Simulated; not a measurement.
# Si on Nb(100): change of the work function, part 2 of 6

Wanted: Δφ(θ) for Si/Nb(100), starting from the hollow site.

Plane-wave DFT, RPBE, built-in PAW.

So far, work function, upper face (eV): step 2 (the clean slab) 3.45.

## 3. Adsorbate added, k-mesh 3×3×1, coverage 0.111 ML

System of this step: Si/Nb(100). The cell holds 46 atoms: 45 Nb and 1 Si. Cell: a = 9.900 Å, b = 9.900 Å, c = 26.198 Å, α = 90.0°, β = 90.0°, γ = 90.0°. Vacuum lies along c.

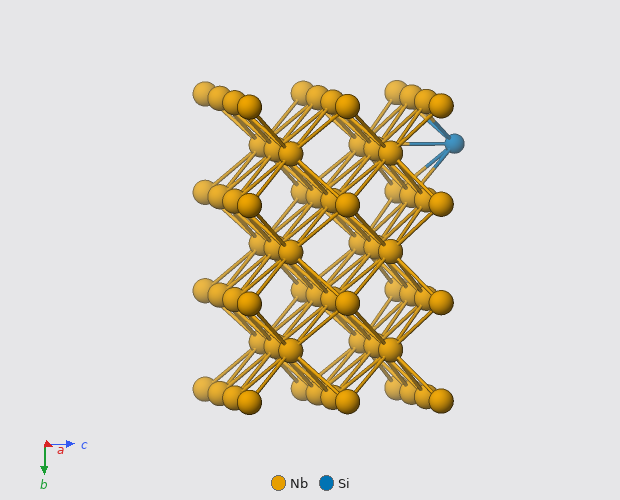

The cell of this step (niobium orange, silicon blue). Some periodic images of atoms are drawn too.

The clean slab as it ended is repeated in the plane and the adsorbate is set on one face; the cell's size fixes the coverage, and the k-mesh shrinks with it to keep the sampling density about even. Adsorbate and upper layers relax, since the dipole depends on the height.

input.yaml

```yaml
crystal:
  lattice:
    - [9.9, 0.0, 0.0]
    - [0.0, 9.9, 0.0]
    - [0.0, 0.0, 26.1984365615]
  atoms:
    - { symbol: Nb, position: [0.0, 0.0, 0.34353195] }
    - { symbol: Nb, position: [0.1666666667, 0.1666666667, 0.4065128076] }
    - { symbol: Nb, position: [0.0, 0.0, 0.4704112922] }
    - { symbol: Nb, position: [0.1666666667, 0.1666666667, 0.5356217721] }
    - { symbol: Nb, position: [0.0, 0.0, 0.591548868] }
    - { symbol: Nb, position: [0.0, 0.3333333333, 0.34353195] }
    - { symbol: Nb, position: [0.1666666667, 0.5, 0.4065128076] }
    - { symbol: Nb, position: [0.0, 0.3333333333, 0.4704112922] }
    - { symbol: Nb, position: [0.1666666667, 0.5, 0.5356217721] }
    - { symbol: Nb, position: [0.0, 0.3333333333, 0.591548868] }
    - { symbol: Nb, position: [0.0, 0.6666666667, 0.34353195] }
    - { symbol: Nb, position: [0.1666666667, 0.8333333333, 0.4065128076] }
    - { symbol: Nb, position: [0.0, 0.6666666667, 0.4704112922] }
    - { symbol: Nb, position: [0.1666666667, 0.8333333333, 0.5356217721] }
    - { symbol: Nb, position: [0.0, 0.6666666667, 0.591548868] }
    - { symbol: Nb, position: [0.3333333333, 0.0, 0.34353195] }
    - { symbol: Nb, position: [0.5, 0.1666666667, 0.4065128076] }
    - { symbol: Nb, position: [0.3333333333, 0.0, 0.4704112922] }
    - { symbol: Nb, position: [0.5, 0.1666666667, 0.5356217721] }
    - { symbol: Nb, position: [0.3333333333, 0.0, 0.591548868] }
    - { symbol: Nb, position: [0.3333333333, 0.3333333333, 0.34353195] }
    - { symbol: Nb, position: [0.5, 0.5, 0.4065128076] }
    - { symbol: Nb, position: [0.3333333333, 0.3333333333, 0.4704112922] }
    - { symbol: Nb, position: [0.5, 0.5, 0.5356217721] }
    - { symbol: Nb, position: [0.3333333333, 0.3333333333, 0.591548868] }
    - { symbol: Nb, position: [0.3333333333, 0.6666666667, 0.34353195] }
    - { symbol: Nb, position: [0.5, 0.8333333333, 0.4065128076] }
    - { symbol: Nb, position: [0.3333333333, 0.6666666667, 0.4704112922] }
    - { symbol: Nb, position: [0.5, 0.8333333333, 0.5356217721] }
    - { symbol: Nb, position: [0.3333333333, 0.6666666667, 0.591548868] }
    - { symbol: Nb, position: [0.6666666667, 0.0, 0.34353195] }
    - { symbol: Nb, position: [0.8333333333, 0.1666666667, 0.4065128076] }
    - { symbol: Nb, position: [0.6666666667, 0.0, 0.4704112922] }
    - { symbol: Nb, position: [0.8333333333, 0.1666666667, 0.5356217721] }
    - { symbol: Nb, position: [0.6666666667, 0.0, 0.591548868] }
    - { symbol: Nb, position: [0.6666666667, 0.3333333333, 0.34353195] }
    - { symbol: Nb, position: [0.8333333333, 0.5, 0.4065128076] }
    - { symbol: Nb, position: [0.6666666667, 0.3333333333, 0.4704112922] }
    - { symbol: Nb, position: [0.8333333333, 0.5, 0.5356217721] }
    - { symbol: Nb, position: [0.6666666667, 0.3333333333, 0.591548868] }
    - { symbol: Nb, position: [0.6666666667, 0.6666666667, 0.34353195] }
    - { symbol: Nb, position: [0.8333333333, 0.8333333333, 0.4065128076] }
    - { symbol: Nb, position: [0.6666666667, 0.6666666667, 0.4704112922] }
    - { symbol: Nb, position: [0.8333333333, 0.8333333333, 0.5356217721] }
    - { symbol: Nb, position: [0.6666666667, 0.6666666667, 0.591548868] }
    - { symbol: Si, position: [0.1666666667, 0.1666666667, 0.65646805] }
kpoints:
  mp_grid: { grid: [3, 3, 1] }
hamiltonian:
  xc: rpbe
scf:
  occupations: { method: fermi_dirac, width: 0.1 }
  convergence: { dr2_threshold: 1.0e-08 }
efield:
  axis: 3
  dipole_correction: true
  ramp_position: 0.97
  ramp_width: 0.06
relax:
  f_tol: 0.02
  max_steps: 60
  constraints:
    - { sites: [0, 1, 5, 6, 10, 11, 15, 16, 20, 21, 25, 26, 30, 31, 35, 36, 40, 41] }
output:
  bader: true
  write_potential: true
  write_density: true
  volumetric_format: npy
```

The run is started by

```sh
> dft run input.yaml --threads 4 --pin off --max-ram 12288MiB --backend cpu --events-out ev --progress --plain --runs-dir out
```

Numbers of over 12 decimals in the logs are rounded to 6 here.

Log:

```text
[...]
Crystal: 46 atoms, lattice volume = 2567.709 Å³
Basis set: ecut = 420 eV, 50147 PW (Γ), exchange–correlation on 144×144×360 points (8 copies of the dense FFT grid, shifted against one another)
Bands: 354, of which v1, the nominal top of the filled ones, is band 295 counted from 1 (294 counted from 0)
Symmetry: 8 space group operations
[...]
k-points: 3 of 9
[...]
SCF iter   1: F=—  HF=-205776.857576 eV  |F-HF|=—  |Δ(HF+E_count)|=         —  Δρ=7.19e-3  dr2=2.17e1  ethr=1.77e-3  p=-0.196 e·Å  D=-1.38e-2 V/Å  ΔV_dip=0.36 eV  dr2_dipole=2.40e0  V_vac-E_F(+/−)=4.28/3.92 eV  ⟨swp⟩=11.7  Hψ=5385  notcnv=0
[...]
SCF iter  11: F=-205776.147917 eV  HF=-205776.147917 eV  |F-HF|=5.97e-9  |Δ(HF+E_count)|=   3.46e-8  Δρ=2.14e-7  dr2=2.55e-9  ethr=1.70e-12  p=-0.160 e·Å  D=-1.13e-2 V/Å  ΔV_dip=0.30 eV  dr2_dipole=3.02e-10  V_vac-E_F(+/−)=3.88/3.58 eV  ⟨swp⟩=11.3  Hψ=7232  notcnv=0
SCF 1 converged in 11 iterations: F = -205776.147917 eV  dr2 = 2.55e-9
[...]
relax step   1: F+E_penalty+E_count = -205776.14791748 eV  Δ(F+E_penalty+E_count) = +0.000e0 eV  max|allowed force component| = 2.535e0 eV/Å  Δτ_max = 0.0000 Å  (11 SCF iters, accepted)
[...]
iter 1 solved again at ethr=6.19e-5 eV; its pass at ethr=3.10e-3 eV (dr2=3.65e-1 eV) is discarded
[...]
SCF iter   9: F=-205776.765506 eV  HF=-205776.765506 eV  |F-HF|=1.92e-8  |Δ(HF+E_count)|=   7.18e-8  Δρ=3.18e-7  dr2=3.84e-9  ethr=1.70e-12  p=-0.144 e·Å  D=-1.02e-2 V/Å  ΔV_dip=0.27 eV  dr2_dipole=2.72e-11  V_vac-E_F(+/−)=3.85/3.58 eV  ⟨swp⟩=10.3  Hψ=7569  notcnv=0
SCF 2 converged in 9 iterations: F = -205776.765506 eV  dr2 = 3.84e-9
[...]
relax step   2: F+E_penalty+E_count = -205776.76550599 eV  Δ(F+E_penalty+E_count) = -6.176e-1 eV  max|allowed force component| = 1.524e0 eV/Å  Δτ_max = 0.1985 Å  (9 SCF iters, accepted)
SCF iter   1: F=—  HF=-205777.026955 eV  |F-HF|=—  |Δ(HF+E_count)|=         —  Δρ=2.21e-3  dr2=9.75e-1  ethr=4.78e-4  p=-0.144 e·Å  D=-1.02e-2 V/Å  ΔV_dip=0.27 eV  dr2_dipole=1.66e-1  V_vac-E_F(+/−)=3.86/3.59 eV  ⟨swp⟩=10.0  Hψ=3317  notcnv=0
[...]
SCF iter   9: F=-205776.968395 eV  HF=-205776.968395 eV  |F-HF|=2.48e-8  |Δ(HF+E_count)|=   9.08e-8  Δρ=4.62e-7  dr2=9.90e-9  ethr=1.70e-12  p=-0.121 e·Å  D=-8.55e-3 V/Å  ΔV_dip=0.22 eV  dr2_dipole=9.17e-13  V_vac-E_F(+/−)=3.81/3.58 eV  ⟨swp⟩=10.3  Hψ=7677  notcnv=0
SCF 3 converged in 9 iterations: F = -205776.968395 eV  dr2 = 9.90e-9
relax step   3: F+E_penalty+E_count = -205776.96839512 eV  Δ(F+E_penalty+E_count) = -2.029e-1 eV  max|allowed force component| = 3.270e-1 eV/Å  Δτ_max = 0.1950 Å  (9 SCF iters, accepted)
[...]
relax step   4: F+E_penalty+E_count = -205776.97737746 eV  Δ(F+E_penalty+E_count) = -8.982e-3 eV  max|allowed force component| = 7.887e-2 eV/Å  Δτ_max = 0.0318 Å  (8 SCF iters, accepted)
SCF iter   1: F=—  HF=-205776.981256 eV  |F-HF|=—  |Δ(HF+E_count)|=         —  Δρ=6.27e-4  dr2=8.17e-2  ethr=9.72e-5  p=-0.123 e·Å  D=-8.70e-3 V/Å  ΔV_dip=0.23 eV  dr2_dipole=1.06e-2  V_vac-E_F(+/−)=3.81/3.58 eV  ⟨swp⟩=9.7  Hψ=2835  notcnv=0
[...]
SCF iter   8: F=-205776.979677 eV  HF=-205776.979677 eV  |F-HF|=7.01e-9  |Δ(HF+E_count)|=   2.18e-8  Δρ=2.31e-7  dr2=3.58e-9  ethr=1.70e-12  p=-0.123 e·Å  D=-8.66e-3 V/Å  ΔV_dip=0.23 eV  dr2_dipole=3.53e-11  V_vac-E_F(+/−)=3.81/3.58 eV  ⟨swp⟩=9.7  Hψ=7284  notcnv=0
SCF 5 converged in 8 iterations: F = -205776.979677 eV  dr2 = 3.58e-9
relax step   5: F+E_penalty+E_count = -205776.97967673 eV  Δ(F+E_penalty+E_count) = -2.299e-3 eV  max|allowed force component| = 1.671e-2 eV/Å  Δτ_max = 0.0100 Å  (8 SCF iters, accepted)
NSCF: frozen V_eff on 3 k-points
[...]
SCF converged after 8 iterations
Free energy (F): -205776.979677 eV
[...]
Internal energy: -205775.017214 eV  (E = F + TS)
E sigma→0 (E₀):  -205775.998445 eV
Entropy (-TS):   -1.962462 eV (-42.662 meV/atom)
Fermi energy:    3.371615 eV
Dipole field:    D = -0.008662 V/Å  (p = -0.122916 e·Å, saw-weighted, corrected)
Work function:   Φ+ = 3.8080 eV   Φ− = 3.5810 eV
[...]
--- Forces (eV/Å), atoms counted from 1 ---
  atom   1  Nb    -0.02113479    -0.02113479     1.04300701
  atom   2  Nb    -0.00000000    -0.00000000    -0.99863775
  atom   3  Nb     0.00310046     0.00310046     0.00682412
  atom   4  Nb    -0.00000000    -0.00000000    -0.00919928
  atom   5  Nb     0.00341035     0.00341035    -0.00084297
  atom   6  Nb    -0.02113479     0.02113479     1.04300701
  atom   7  Nb    -0.00000000    -0.01254039    -1.04576960
  atom   8  Nb     0.00310046    -0.00310046     0.00682412
  atom   9  Nb    -0.00000000    -0.00526201    -0.01155013
  atom  10  Nb     0.00341035    -0.00341035    -0.00084297
  atom  11  Nb    -0.01458001     0.00000000     1.06845353
  atom  12  Nb    -0.00000000     0.01254039    -1.04576960
  atom  13  Nb     0.00056773     0.00000000     0.00288292
  atom  14  Nb    -0.00000000     0.00526201    -0.01155013
  atom  15  Nb     0.00553005     0.00000000    -0.00264911
  atom  16  Nb     0.02113479    -0.02113479     1.04300701
  atom  17  Nb    -0.01254039     0.00000000    -1.04576960
  atom  18  Nb    -0.00310046     0.00310046     0.00682412
  atom  19  Nb    -0.00526201     0.00000000    -0.01155013
  atom  20  Nb    -0.00341035     0.00341035    -0.00084297
  atom  21  Nb     0.02113479     0.02113479     1.04300701
  atom  22  Nb    -0.04685588    -0.04685588    -1.06673169
  atom  23  Nb    -0.00310046    -0.00310046     0.00682412
  atom  24  Nb     0.00945216     0.00945216     0.00120018
  atom  25  Nb    -0.00341035    -0.00341035    -0.00084297
  atom  26  Nb     0.01458001     0.00000000     1.06845353
  atom  27  Nb    -0.04685588     0.04685588    -1.06673169
  atom  28  Nb    -0.00056773     0.00000000     0.00288292
  atom  29  Nb     0.00945216    -0.00945216     0.00120018
  atom  30  Nb    -0.00553005     0.00000000    -0.00264911
  atom  31  Nb     0.00000000    -0.01458001     1.06845353
  atom  32  Nb     0.01254039     0.00000000    -1.04576960
  atom  33  Nb     0.00000000     0.00056773     0.00288292
  atom  34  Nb     0.00526201     0.00000000    -0.01155013
  atom  35  Nb    -0.00000000     0.00553005    -0.00264911
  atom  36  Nb     0.00000000     0.01458001     1.06845353
  atom  37  Nb     0.04685588    -0.04685588    -1.06673169
  atom  38  Nb     0.00000000    -0.00056773     0.00288292
  atom  39  Nb    -0.00945216     0.00945216     0.00120018
  atom  40  Nb    -0.00000000    -0.00553005    -0.00264911
  atom  41  Nb     0.00000000     0.00000000     1.01138835
  atom  42  Nb     0.04685588     0.04685588    -1.06673169
  atom  43  Nb    -0.00000000     0.00000000    -0.01385032
  atom  44  Nb    -0.00945216    -0.00945216     0.00120018
  atom  45  Nb     0.00000000     0.00000000     0.01428504
  atom  46  Si     0.00000000     0.00000000     0.01671024
  max |Σ_I F_I| component: 6.67e-6 eV/Å
--- Band table (eV) ---
  k-point 0: bands = [... 291 lower, 3.2235, 3.2613, 3.2898, 3.2898, 3.4813, 3.5428, 3.5428, 3.5898, ... 55 higher]
  k-point 1: bands = [... 291 lower, 3.2112, 3.2334, 3.2718, 3.3114, 3.3924, 3.4011, 3.4216, 3.4242, ... 55 higher]
  k-point 2: bands = [... 291 lower, 3.3922, 3.4144, 3.4521, 3.4550, 3.4914, 3.4971, 3.5210, 3.5249, ... 55 higher]
--- Relaxed structure (5 steps of the walk, 5 accepted, 0 SCFs on fresh bases) ---
  F+E_penalty+E_count = -205776.97967673 eV   max|allowed force component| = 1.671e-2 eV/Å
  atoms:
    - { symbol: Nb, position: [1.666665959832375e-11, 1.666665959832375e-11, 0.343532] }
    - { symbol: Nb, position: [0.166667, 0.166667, 0.406513] }
    - { symbol: Nb, position: [0.000241782, 0.000241782, 0.470643] }
    - { symbol: Nb, position: [0.166667, 0.166667, 0.535010] }
    - { symbol: Nb, position: [3.01189574045153e-6, 3.011895740449241e-6, 0.595872] }
    - { symbol: Nb, position: [1.666665959832375e-11, 0.333333, 0.343532] }
    - { symbol: Nb, position: [0.166667, 0.500000, 0.406513] }
    - { symbol: Nb, position: [0.000241782, 0.333092, 0.470643] }
    - { symbol: Nb, position: [0.166667, 0.499657, 0.535844] }
    - { symbol: Nb, position: [3.0118957404520557e-6, 0.333330, 0.595872] }
    - { symbol: Nb, position: [1.666665959832375e-11, 0.666667, 0.343532] }
    - { symbol: Nb, position: [0.166667, 0.833333, 0.406513] }
    - { symbol: Nb, position: [0.00053031, 0.666667, 0.470462] }
    - { symbol: Nb, position: [0.166667, 0.833676, 0.535844] }
    - { symbol: Nb, position: [0.00239729, 0.666667, 0.591222] }
    - { symbol: Nb, position: [0.333333, 1.666665959832375e-11, 0.343532] }
    - { symbol: Nb, position: [0.500000, 0.166667, 0.406513] }
    - { symbol: Nb, position: [0.333092, 0.000241782, 0.470643] }
    - { symbol: Nb, position: [0.499657, 0.166667, 0.535844] }
    - { symbol: Nb, position: [0.333330, 3.011895740449419e-6, 0.595872] }
    - { symbol: Nb, position: [0.333333, 0.333333, 0.343532] }
    - { symbol: Nb, position: [0.500000, 0.500000, 0.406513] }
    - { symbol: Nb, position: [0.333092, 0.333092, 0.470643] }
    - { symbol: Nb, position: [0.500332, 0.500332, 0.535236] }
    - { symbol: Nb, position: [0.333330, 0.333330, 0.595872] }
    - { symbol: Nb, position: [0.333333, 0.666667, 0.343532] }
    - { symbol: Nb, position: [0.500000, 0.833333, 0.406513] }
    - { symbol: Nb, position: [0.332803, 0.666667, 0.470462] }
    - { symbol: Nb, position: [0.500332, 0.833002, 0.535236] }
    - { symbol: Nb, position: [0.330936, 0.666667, 0.591222] }
    - { symbol: Nb, position: [0.666667, 1.666665959832375e-11, 0.343532] }
    - { symbol: Nb, position: [0.833333, 0.166667, 0.406513] }
    - { symbol: Nb, position: [0.666667, 0.00053031, 0.470462] }
    - { symbol: Nb, position: [0.833676, 0.166667, 0.535844] }
    - { symbol: Nb, position: [0.666667, 0.00239729, 0.591222] }
    - { symbol: Nb, position: [0.666667, 0.333333, 0.343532] }
    - { symbol: Nb, position: [0.833333, 0.500000, 0.406513] }
    - { symbol: Nb, position: [0.666667, 0.332803, 0.470462] }
    - { symbol: Nb, position: [0.833002, 0.500332, 0.535236] }
    - { symbol: Nb, position: [0.666667, 0.330936, 0.591222] }
    - { symbol: Nb, position: [0.666667, 0.666667, 0.343532] }
    - { symbol: Nb, position: [0.833333, 0.833333, 0.406513] }
    - { symbol: Nb, position: [0.666667, 0.666667, 0.470162] }
    - { symbol: Nb, position: [0.833002, 0.833002, 0.535236] }
    - { symbol: Nb, position: [0.666667, 0.666667, 0.589160] }
    - { symbol: Si, position: [0.166667, 0.166667, 0.640748] }
--- Bader charges: 46 sites ---
  site symbol  charge [e]  shift [e]
     0     Nb     -0.0957     0.0000
     1     Nb      0.0378     0.0000
     2     Nb      0.1009     0.0000
     3     Nb      0.2670     0.0000
     4     Nb      0.1875     0.0006
     5     Nb     -0.0957     0.0000
     6     Nb      0.0375     0.0000
     7     Nb      0.1009     0.0000
     8     Nb      0.0030     0.0000
     9     Nb      0.1875     0.0006
    10     Nb     -0.0975     0.0000
    11     Nb      0.0375     0.0000
    12     Nb      0.1287     0.0000
    13     Nb      0.0030     0.0000
    14     Nb     -0.1222     0.0000
    15     Nb     -0.0957     0.0000
    16     Nb      0.0375     0.0000
    17     Nb      0.1010     0.0000
    18     Nb      0.0030     0.0000
    19     Nb      0.1875     0.0006
    20     Nb     -0.0957     0.0000
    21     Nb      0.0426     0.0000
    22     Nb      0.1009     0.0000
    23     Nb      0.0006     0.0000
    24     Nb      0.1875     0.0006
    25     Nb     -0.0976     0.0000
    26     Nb      0.0426     0.0000
    27     Nb      0.1287     0.0000
    28     Nb      0.0006     0.0000
    29     Nb     -0.1222     0.0000
    30     Nb     -0.0975     0.0000
    31     Nb      0.0375     0.0000
    32     Nb      0.1287     0.0000
    33     Nb      0.0030     0.0000
    34     Nb     -0.1222     0.0000
    35     Nb     -0.0976     0.0000
    36     Nb      0.0426     0.0000
    37     Nb      0.1287     0.0000
    38     Nb      0.0006     0.0000
    39     Nb     -0.1222     0.0000
    40     Nb     -0.1031     0.0000
    41     Nb      0.0426     0.0000
    42     Nb      0.1422     0.0000
    43     Nb      0.0006     0.0000
    44     Nb     -0.0819     0.0000
    45     Si     -1.0032     0.0024
  estimated error of the sums over rays = 9.4e-4 e
```

Run time: 13 min. Hardware: 4 threads of Arm Neoverse V1, shared host; peak memory 9.1 GiB; 53 min of CPU time.

Step by step:

| step | energy less that of the first step (eV) | largest force component (eV/Å) |
| --- | --- | --- |
| 1 | 0.0000 | 2.5346 |
| 2 | -0.6176 | 1.5245 |
| 3 | -0.8205 | 0.3270 |
| 4 | -0.8295 | 0.0789 |
| 5 | -0.8318 | 0.0167 |

The run keeps the 8 symmetry operations that it works with, so distortions that break them were not tested.

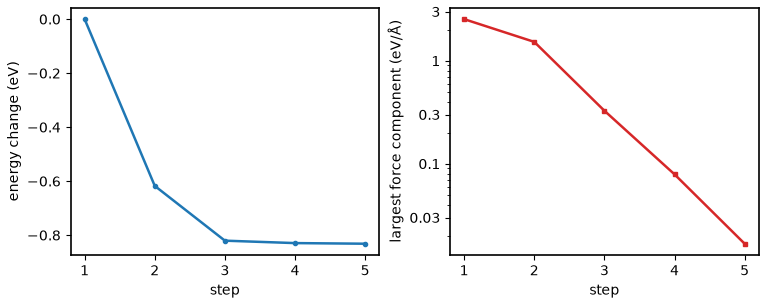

Energy and largest force along the relaxation.

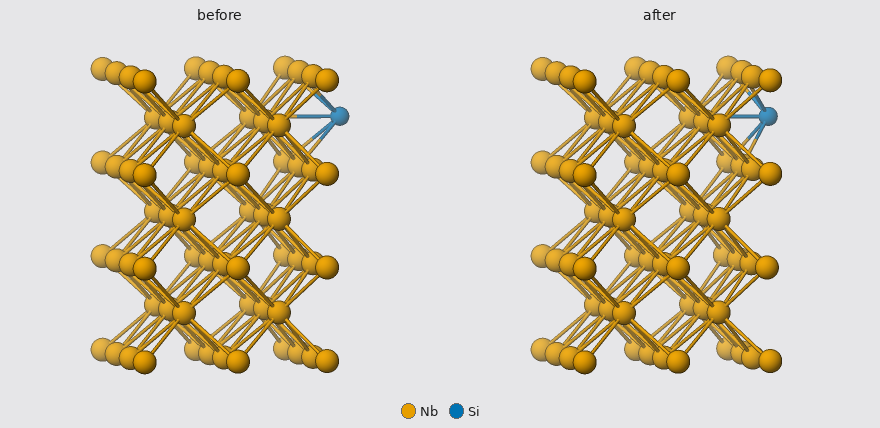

Before and after, at one scale.

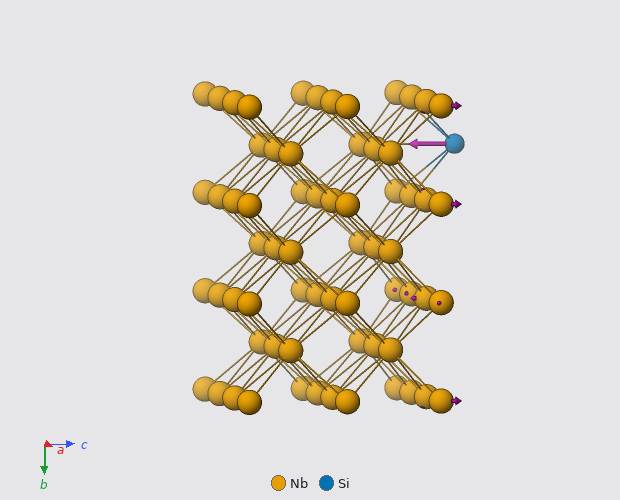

Displacements in the relaxation, exaggerated; the longest in the cell stands for 0.41 Å. Some periodic images of atoms are drawn too.

The atoms that moved most (Å):

```csv
atom,dx,dy,dz,length
Si46,0.000,0.000,-0.412,0.412
Nb5,0.000,0.000,0.113,0.113
Nb25,0.000,0.000,0.113,0.113
Nb10,0.000,0.000,0.113,0.113
Nb20,0.000,0.000,0.113,0.113
Nb45,0.000,0.000,-0.063,0.063
Nb30,-0.024,0.000,-0.009,0.025
Nb40,0.000,-0.024,-0.009,0.025
```

Numbers from this step:

```yaml
energy_at_zero_smearing: -205775.9984 eV
work_function_upper_face: 3.808 eV
work_function_lower_face: 3.581 eV
dipole_along_the_normal: -0.1229 e·Å
step_between_the_vacuum_levels: 0.2269 eV
```

Running mean over 1.65 Å of the planar mean; the ramp of the sawtooth is left out. The electron's electrostatic potential energy less the Fermi level by z:

```csv
z (Å),electron's electrostatic potential energy less the Fermi level (eV)
4,3.58
6,3.46
8,-2.93
10,-11.1
12,-10.9
14,-11.3
16,-8.67
18,3.20
20,3.80
22,3.81
```

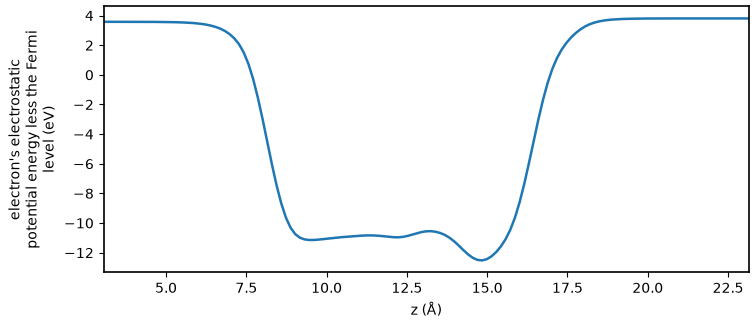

Electron's electrostatic potential energy less the Fermi level, plotted against z.

The relaxation took 5 steps and lowered the energy by 0.83 eV; the largest force on the free atoms ends at 0.017 eV/Å.

The covered face has 3.81 eV, +0.36 eV against the clean one; the bare back face has moved by +0.00 eV, a measure of how thin the slab is.

(Continued in part 3 of 6.)

[Logs are printed without paths, hosts, clocks, repeated set-up lines and the standing remarks that a program may print on its own settings, such as how far it seeks lower states.]

[Hosts, paths, dates, database ids (printed as entryN), source tags and the programs' standing remarks are cut or masked in the printed files.]

[Maps of the electrostatic potential energy from the program leave out the sawtooth potential of an applied field or a dipole correction, so their vacuum need not be flat; planar profiles and work functions include it.]
